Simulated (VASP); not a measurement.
Consider Ir.

```
CELL_PARAMETERS angstrom
5.52714 0.00000 0.00000
0.00000 5.52714 0.00000
0.00000 0.00000 5.52714
ATOMIC_POSITIONS crystal
Ir 0.75000 0.25000 0.25000
Ir 0.25000 0.75000 0.25000
Ir 0.25000 0.25000 0.75000
Ir 0.75000 0.75000 0.75000
Ir 0.50000 0.00000 0.00000
Ir 0.00000 0.50000 0.00000
Ir 0.00000 0.00000 0.50000
Ir 0.50000 0.50000 0.50000
```

Space group Fd-3m; a generated structure, not necessarily the stable one.

These are results of VASP 6.6.1, Kohn-Sham DFT of a periodic cell, r2SCAN, VASP PAW PBE potentials, recommended, not measurements.

Predict the valence pseudo-density and electron localisation function between the atoms.

Ir–Ir (2.39 Å): the density is about 0.77 e/Å³ at the midpoint; the ELF reaches about 0.50 near the midpoint.

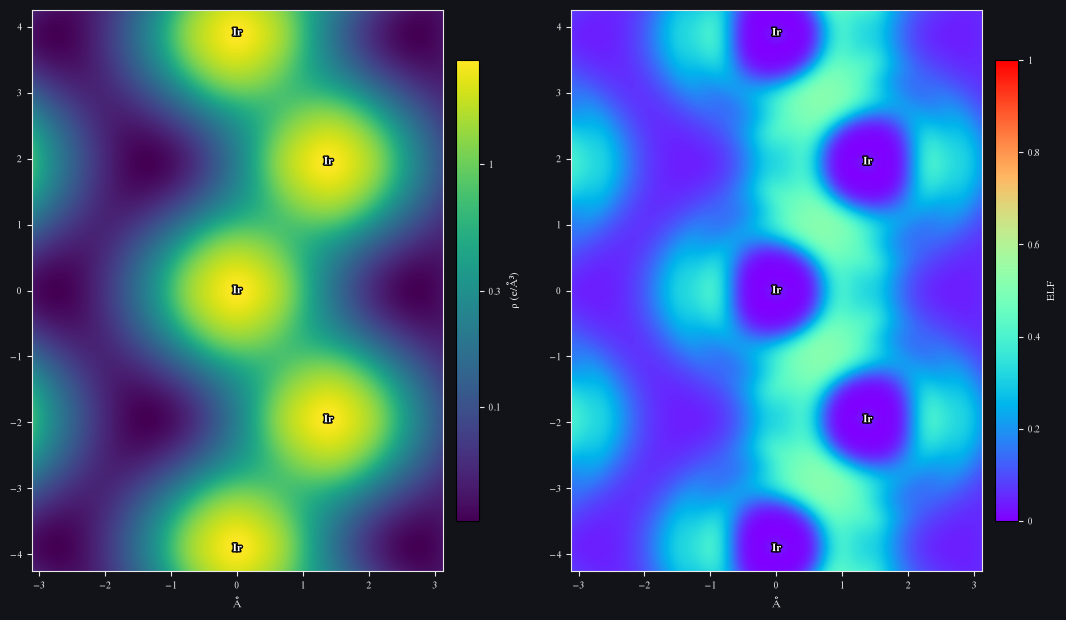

Computed valence pseudo-density and electron localisation function on the (101) plane of the conventional cell, in this order. 

In a PAW calculation such maps are meaningful between the atoms, not at the nuclei.

The r2SCAN single point behind this (2 atoms in its input) took 21 s of wall time on one MPI rank of Intel Xeon 6975P-C (Granite Rapids). Command: `mpirun -np 1 vasp_std > vasp.out`. The host was shared with other jobs, which can slow a run.
